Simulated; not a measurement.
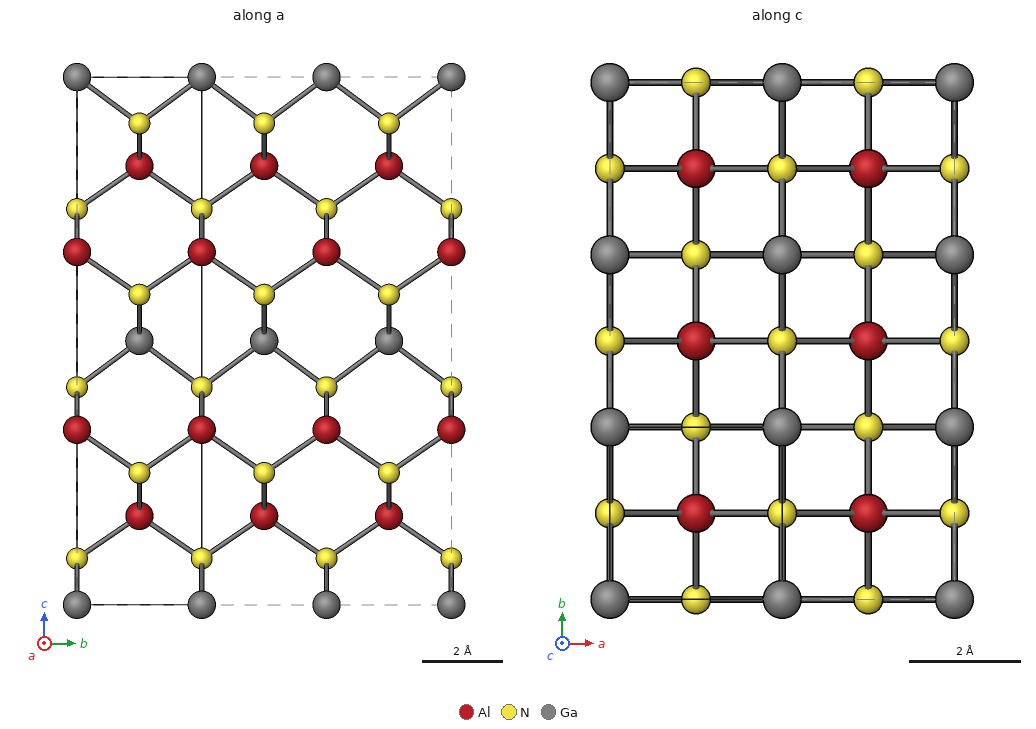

Structure drawing (ball-and-stick), viewed along the a axis and along the c axis. The structure is repeated 2×3×1 times; solid lines mark one conventional unit cell.

Al2GaN3, space group I-4m2 (No. 119), a = 3.12 Å, b = 3.12 Å, c = 13.21 Å, α = 90.00°, β = 90.00°, γ = 90.00°.

Electronic-structure method: unnamed code, difference of finished runs, DFT, HSE06, plane waves, PAW. Parameters: E_cut = 420 eV.

Question: Is the electronic structure metallic or gapped?

Answer: An insulator at this level, with a gap of 4.46 eV.

Its origin is a structure type filled with these elements by a generator (whether the compound takes this form wasn't checked). Earlier steps of the study, as a rule a relaxation of our own, may have changed the cell and positions, so they can lie some per cent off the listed ones. It was run through an electronic-structure code as a DFT input.
